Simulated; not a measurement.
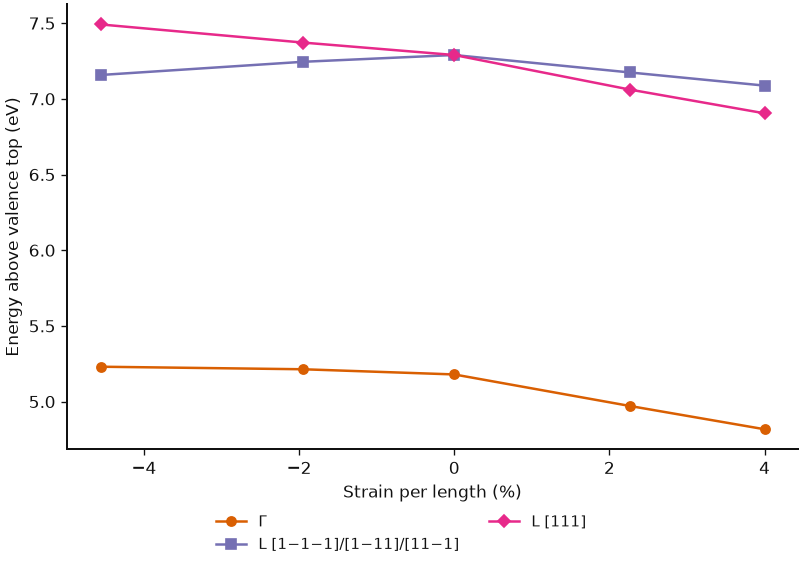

Lowest conduction level at each named k point, counted from the valence-band top at Γ.

System: rocksalt NaCl, space group Fm-3m, 2 atoms in the primitive cell, relaxed with r2SCAN; unstrained, cubic a = 5.605 Å. The cell is strained biaxially in the (111) plane; the length along [111] is relaxed again with r2SCAN. Points keep the names of the unstrained cell; those that the strain makes unlike carry their directions on the cubic axes x, y, z. PBE, built-in PAW set, no spin polarisation, no spin-orbit coupling, 8×8×8 k mesh, 420 eV cutoff, Fermi-Dirac smearing of 0.02 eV.

Q: How does the strain split the L points of the conduction band?

A: Unstrained, the L points are equivalent. At −4.56 % the lowest conduction level is 7.16 eV at L [1−1−1]/[1−11]/[11−1] and 7.49 eV at L [111] above the valence top, a splitting of 0.33 eV, or 73 meV for each 1 % of strain on average.

Q: Which of these conduction levels is lowest, and does that change?

A: The lowest is the one at Γ, over the whole range, so among these points the gap stays direct.

The values:
| strain | Γ (eV) | L [1−1−1]/[1−11]/[11−1] (eV) | L [111] (eV) |
| --- | --- | --- | --- |
| −4.56 % | 5.23 | 7.16 | 7.49 |
| −1.95 % | 5.21 | 7.24 | 7.37 |
| 0 % | 5.18 | 7.29 | 7.29 |
| +2.26 % | 4.97 | 7.17 | 7.06 |
| +4 % | 4.82 | 7.09 | 6.90 |

The strain splits the threefold valence top at Γ, and levels count from its highest part. LDA, GGA and most meta-GGA functionals understate gaps.

Time and hardware: 5 timed runs behind this (PBE single point; inputs of 2 atoms) took 0.64 to 6.5 s of wall time each (median 1.1 s), on 2 to 4 threads of Arm Neoverse V1 (where recorded). Launch command of the longest: `dft run input.yaml --threads 4 --pin off --max-ram 3686MiB --backend cpu --events-out ev --progress --plain --runs-dir out`. Some hosts were shared, and the program was a development build.
